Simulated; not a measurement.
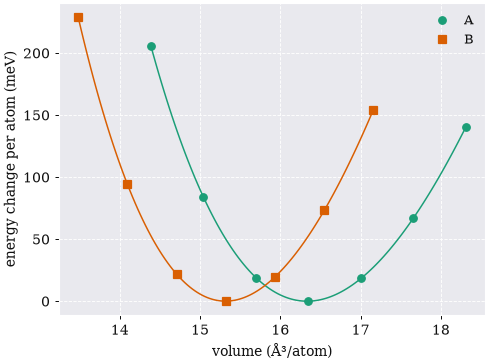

The figure compares two calculations of the energy against volume, each curve from its own zero. The first is for Mo, space group P6_3/mmc (No. 194).

The cell holds 2 atoms.

Calculation: plane-wave DFT, scalar-relativistic PAW made under PBE with cores redone for the functional, no dispersion; the given relaxed cell is scaled uniformly, energy at zero smearing counts from the unscaled cell, pressure at the given Fermi-Dirac smearing is positive in compression. Level: RPBE, no spin polarisation.

- wave cutoff: 420 eV
- smearing width: 0.1 eV
- k mesh: 15×15×7

In the second, the level changes from RPBE to LDA, each curve being scaled from that level's own relaxed cell. The second calculation uses k mesh 15×15×8.

Which of A and B is the second calculation, and what did the change do?

B. The equilibrium volume falls from 16.33 to 15.32 Å³/atom (−6.2 %) and the bulk modulus rises from 229 to 270 GPa (+18 %). As usual, the local density approximation binds more tightly than this gradient-corrected functional.

V0 and the bulk modulus come from third-order Birch–Murnaghan fits.

Timing: 14 timed runs behind this (inputs of 2 atoms) needed 1.4 to 3.8 s of wall time each (median 2.4 s), on 2 threads of Arm Neoverse N1 or Arm Neoverse V1. The hosts were shared, so the times are rough. The program was a development build.
